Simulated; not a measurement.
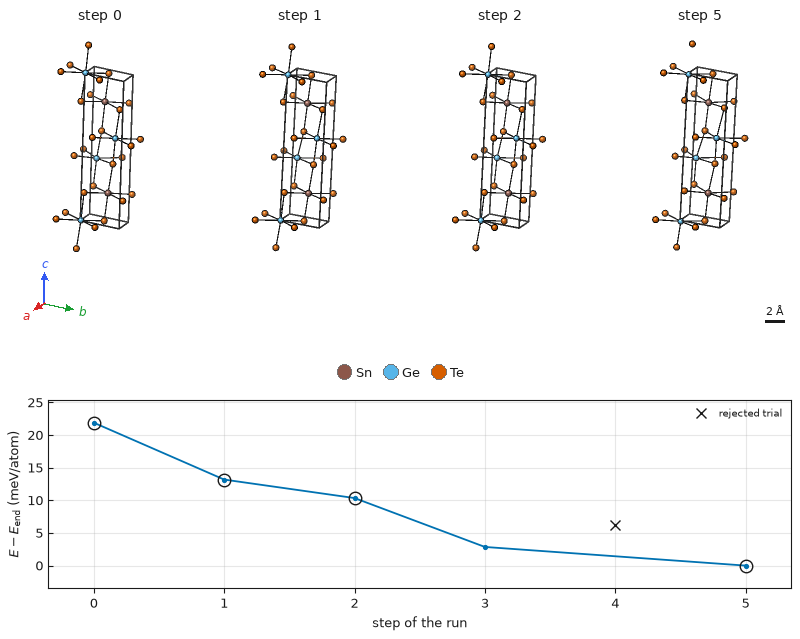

Frames of a relaxation of crystalline Sn₂Ge₃Te₅ (a generated structure, set up in P1) (coarse preliminary run), marked on the history of the run. The picture is a ball-and-stick view of the cell of the calculation, seen slightly off an axis.

Level of theory: DFT PBE, scalar-relativistic, plane waves, PAW. Settings: plane-wave cutoff 420 eV; k-point mesh 6 × 6 × 6; occupations gaussian; smearing width 0.2 eV; no spin polarisation; cell and atoms relaxed; force threshold 0.025 eV/Å; at most 60 steps.

> What happens along the run?

The run was cut off at its time limit before it had confirmed the relaxation, so the last structure need not be the relaxed one. The atom that moves furthest relative to the cell is a Ge atom (0.23 Å roughly along [−3 0 −1]). By element the largest moves are Ge 0.23 Å, Te 0.21 Å, Sn 0.14 Å. The drawn cell changes as follows: a 4.359 → 4.390 Å (+0.7 %), b 4.370 → 4.450 Å (+1.8 %), c 15.913 → 15.879 Å (−0.2 %), α 99.8° → 97.0°, β 97.9° → 97.6°, γ 89.5° → 90.2°; the volume changes by +3.2 %. Among the contacts that change: Ge–Te 3.070 → 3.448 Å, Ge–Te 3.164 → 2.854 Å, Ge–Te 3.117 → 3.381 Å, Ge–Te 3.185 → 3.442 Å. Among the angles between lasting bonds that change: Te–Ge–Te 175.7° → 166.8°, Te–Sn–Te 91.7° → 83.3°, Te–Sn–Te 90.9° → 83.1°. The space group stays P1 (No. 1). The energy falls by 21.9 meV per atom in 4 accepted moves (5 points after the start). Largest force component: 0.36 eV/Å at the start, 0.087 eV/Å at the end. Pressure: 0.31 GPa at the start and 0.04 GPa at the end. The line search rejected the trial step at point 4 of the run, counted from 0. From step 0 to 1: Ge and Te atoms move most (0.12 Å), volume +1.1 %, energy −8.7 meV per atom. From step 1 to 2: a Te atom moves most (0.05 Å), volume −0.2 %, energy −2.8 meV per atom. From step 2 to 5: a Ge atom moves most (0.18 Å), volume +2.3 %, energy −10.4 meV per atom.

| step | E − E(0), meV/atom | largest force component, eV/Å | pressure, GPa | volume, Å³/atom | note |
| --- | --- | --- | --- | --- | --- |
| 0 | 0.00 | 0.3564 | 0.31 | 29.574 |  |
| 1 | -8.72 | 0.2209 | -0.16 | 29.889 |  |
| 2 | -11.55 | 0.1592 | 0.01 | 29.838 |  |
| 3 | -19.04 | 0.1311 | 0.06 | 30.423 |  |
| 4 | -15.61 | 0.3219 | 0.36 | 30.919 | rejected |
| 5 | -21.90 | 0.0874 | 0.04 | 30.519 |  |

Cost: the PBE cell relaxation behind this (10 atoms in its input) was stopped at its time limit after 9.8 min of wall time on 4 threads of Arm Neoverse V2, with a peak memory of 2.2 GiB. Command: `dft run input.yaml --threads 4 --pin off --max-ram 8192MiB --backend cpu --events-out ev --progress --plain --runs-dir out`. The host was shared with other jobs. The program was a development build.
